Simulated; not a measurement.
System: Al (space group P6_3/mmc).

Calculation: plane-wave DFT, scalar-relativistic PAW made under PBE with cores redone for the functional, no dispersion; the given relaxed cell is scaled uniformly, energy at zero smearing counts from the unscaled cell, pressure at the given Fermi-Dirac smearing is positive in compression. All runs: no spin polarisation.

smearing width 0.1 eV; k mesh 14×14×8.

Settings that differ: r2SCAN: wave cutoff 500 eV; PBE: wave cutoff 420 eV; V(given) differs: r2SCAN 16.01 Å³/atom, PBE 16.62 Å³/atom.

What does the calculation give for the pressure against V/V(given), with one curve for each functional? The cases: r2SCAN; PBE.

The fitted equilibrium volumes, smallest first, are r2SCAN 16.00, PBE 16.62 Å³/atom. The fitted bulk moduli, smallest first, are PBE 74.8, r2SCAN 89.2 GPa. For r2SCAN, the pressure falls from 14.98 GPa at V/V(given) 0.88 to −7.81 GPa at 1.12, and changes sign near 1.00. For PBE, the pressure falls from 12.76 GPa at V/V(given) 0.88 to −6.49 GPa at 1.12, and changes sign near 1.00.

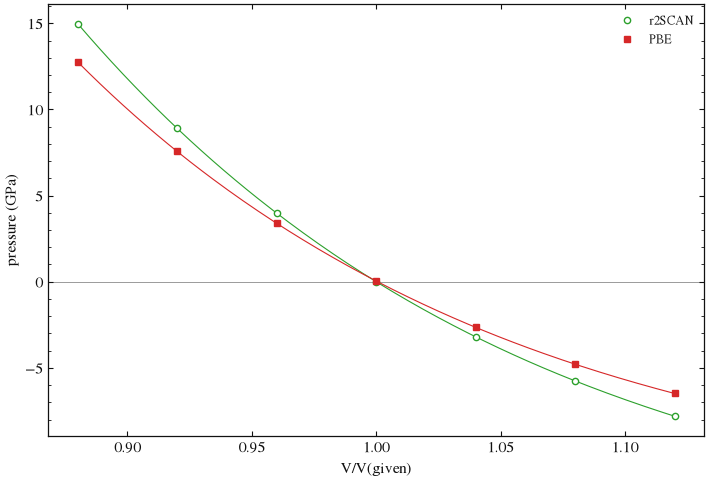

Wall-clock times with 2 atoms in the input: PBE equation of state (7 runs), 1.8 to 3.6 s each; r2SCAN equation of state (7 runs), 4.6 to 8.4 s each. They ran on one thread of Intel Xeon Platinum 8259CL (Skylake/Cascade Lake). This isn't a like-for-like benchmark. The hosts were shared with other jobs. The program was a development build.
